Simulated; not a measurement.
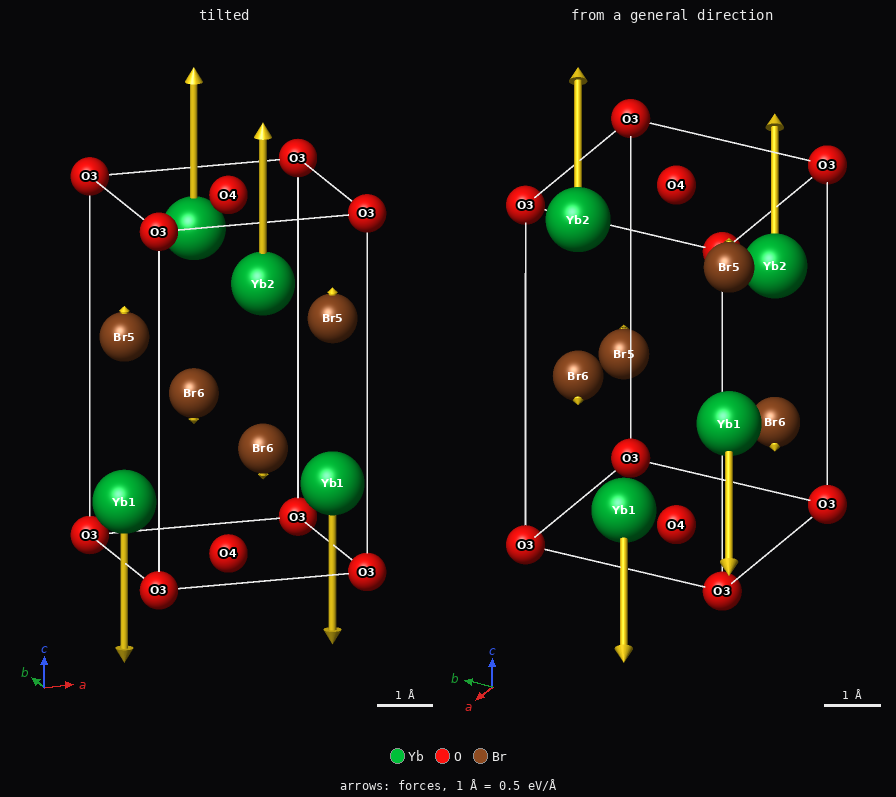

We look at a spheres-only model of the crystal slightly off an axis and from a general direction. The simulation cell is drawn as a box. The arrows are the computed forces on the atoms.

System: YbBrO. Level of theory and settings: DFT, PAW plane waves, r2SCAN, an energy cutoff of 500 eV, a 6×6×4 k-point grid, Fermi-Dirac smearing of 0.013 eV, no spin polarisation (a spin-restricted run, not always the ground state).

**Is this an equilibrium geometry?**

No. The atoms still feel forces of up to about 1.3 eV/Å, far above a usual threshold of 0.01 to 0.03 eV/Å.

**Find the atom with the largest force.**

Yb1 and Yb2, about 1.3 eV/Å.

About the cell: it is a generated cell, made by putting these elements into a known structure type (the compound may or may not exist in this form), and it is unrelaxed. A calculation with the program used it as input.

Cost: the run behind this (6 atoms in its input) took 77 s of wall time on one thread (processor not recorded). The program was a development build.
